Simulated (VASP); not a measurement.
Consider CuO.

```
Cu O
1.0
     2.83633    0.00000    0.00000
    -1.41816    2.45633    0.00000
     0.00000    0.00000    2.76811
Cu O
1 1
Cartesian
  0.0000 0.0000 0.0000
  1.4182 0.8188 1.3841
```

Space group P-6m2; a generated structure, not necessarily the stable one; built by placing these elements on a known structure type; computed pressure about −16 GPa in this cell.

Computed with Kohn-Sham DFT of a periodic cell, LDA, VASP PAW LDA potentials, recommended in VASP.

What will maps of the valence pseudo-density and electron localisation function show?

Cu–O (2.14 Å): ρ at the midpoint is about 0.41 e/Å³; the ELF peaks at about 0.80 in the valence shell of O, 0.6 Å from its nucleus, and is about 0.20 at the midpoint (no shared electron pair shows on this line).

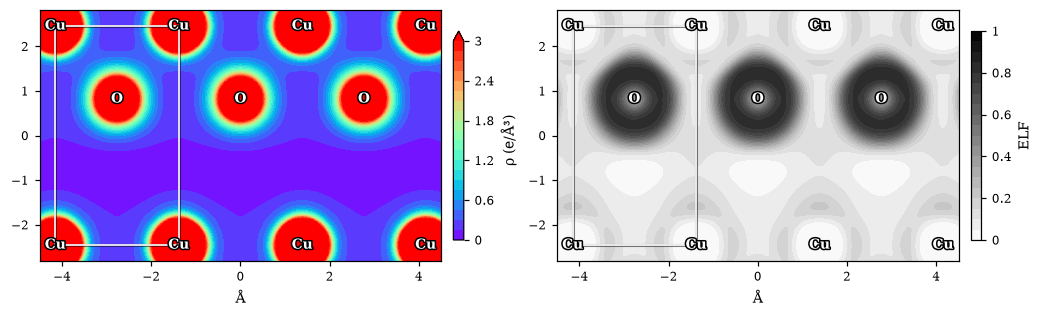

Computed valence pseudo-density and electron localisation function on the (110) plane of the conventional cell, in this order. 

The density is the valence pseudo-density of a PAW calculation; it isn't the true density close to the nuclei.

The VASP run behind this (2 atoms in its input) took 12 s on one MPI rank of AMD EPYC 9R45 (Zen 5). The command was `mpirun -np 1 vasp_std > vasp.out`. The host was shared with other jobs, which can slow a run.
